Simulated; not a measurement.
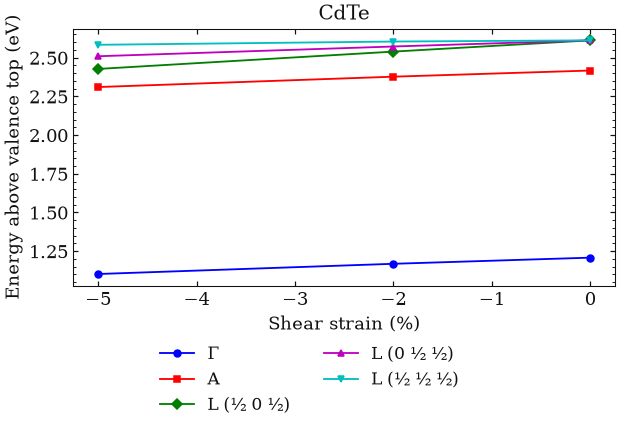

Lowest conduction level at each named k point, counted from the valence-band top at Γ.

System: wurtzite CdTe, space group P6_3mc, 4 atoms in the cell, relaxed with r2SCAN; unstrained, a = 4.634 Å, c = 7.596 Å (hexagonal axes). The cell is sheared in the xy plane (engineering strain), and the atoms are relaxed again with r2SCAN. Points keep the names of the unstrained cell; those that the strain makes unlike carry their reduced coordinates. Method: r2SCAN, built-in PAW set, no spin polarisation, no spin-orbit coupling, 6×6×4 k mesh, 500 eV cutoff, fixed occupations.

Q: How does the strain split the L points of the conduction band?

A: Unstrained, the L points are equivalent. At −5 % the lowest conduction level is 2.43 eV at L (½ 0 ½), 2.51 eV at L (0 ½ ½) and 2.58 eV at L (½ ½ ½) above the valence top, a splitting of 0.16 eV, or 31 meV for each 1 % of strain on average.

Q: Which of these conduction levels is lowest, and does that change?

A: The lowest is the one at Γ, over the whole range, so among these points the gap stays direct.

The values:
```csv
strain,Γ (eV),A (eV),L (½ 0 ½) (eV),L (0 ½ ½) (eV),L (½ ½ ½) (eV)
−5 %,1.10,2.31,2.43,2.51,2.58
−2 %,1.17,2.38,2.54,2.57,2.60
0 %,1.21,2.42,2.61,2.61,2.61
```

The strain splits the twofold valence top at Γ, and levels count from its highest part. Spin-orbit coupling is left out, which matters for Te. The PAW data sets were made with another functional. LDA, GGA and most meta-GGA functionals understate gaps. The usual form of CdTe is zincblende.

Timing: 3 timed runs behind this (r2SCAN single point; inputs of 4 atoms) took 6.8 to 43 s of wall time each, on 2 to 4 threads of Arm Neoverse V2 (where recorded). Some hosts were shared, and the program was a development build.
